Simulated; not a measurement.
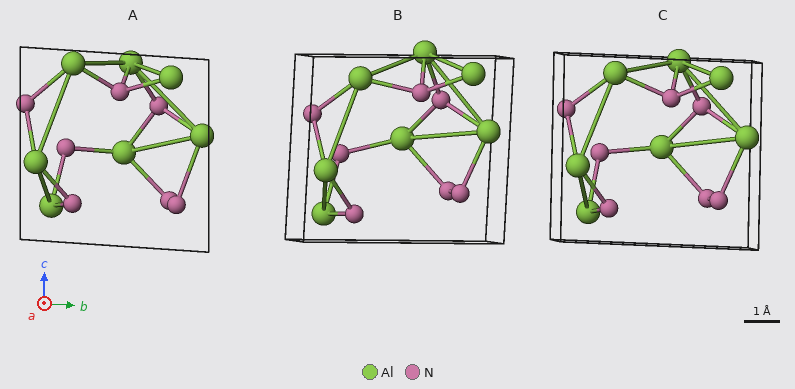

3 geometries from one relaxation of an amorphous cell of composition AlN (coarse preliminary run), in shuffled order. A ball-and-stick model of the cell of the calculation, reduced to other axes, seen along the a axis. Lengths and directions refer to the drawn axes.

Case: the quenched liquid.

Computed with DFT PBE, scalar-relativistic, plane waves, PAW. Set-up: plane-wave cutoff 420 eV; k-point mesh 2 × 2 × 2; occupations gaussian; smearing width 0.1 eV; mesh shifted by (0.5, 0.5, 0.5); no spin polarisation; cell and atoms relaxed; force threshold 0.04 eV/Å; at most 70 steps.

**Put them in the order of the run, from the start to the converged end.**

A, C, B. They are steps 0, 3, 15, at +144 meV per atom, +65.5 meV per atom relative to the last. Over 11 accepted moves (15 points after the start) the energy falls by 144 meV per atom. Largest force component: 1.5 eV/Å at the start, 0.037 eV/Å at the end. The pressure goes from 2.48 to 0.05 GPa. The line search rejected the trial steps at points 6, 9 of the run, counted from 0. At 2 points the geometry stayed and the basis and grid were re-selected for the new cell (energy shift of 7.9 meV per atom at most each time). An N atom moves most relative to the cell: 0.56 Å roughly along [−2 0 −1]. By element the largest moves are N 0.56 Å, Al 0.52 Å. The volume changes by +0.9 %, with a 5.226 → 5.225 Å (0.0 %), b 5.505 → 5.866 Å (+6.6 %), c 5.611 → 5.414 Å (−3.5 %), α 93.9° → 87.6°, β 91.6° → 93.0°, γ 90.3° → 78.9°. Among the contacts that change: Al–N 2.622 → 1.914 Å, Al–Al 2.752 → 3.199 Å, Al–N 2.486 → 2.039 Å, Al–Al 2.764 → 3.081 Å. New near contacts form: Al–N (2.62 → 1.91 Å). Bond angles that change, for instance: N–Al–N 97.7° → 126.8°, Al–N–Al 109.1° → 137.3°, N–Al–N 107.1° → 131.2°.

Limits of the set-up: the periodic images lie only 5.2 Å apart, so the values are limited by the cell's size.

The PBE cell relaxation behind this (14 atoms in its input) took 37 s of wall time on 2 threads of Arm Neoverse V1, with a peak memory of 0.36 GiB. Launch command: `dft run input.yaml --threads 2 --pin off --max-ram 5120MiB --backend cpu --events-out ev --progress --plain --runs-dir out`. The host was shared, so the time is rough. The program was a development build.
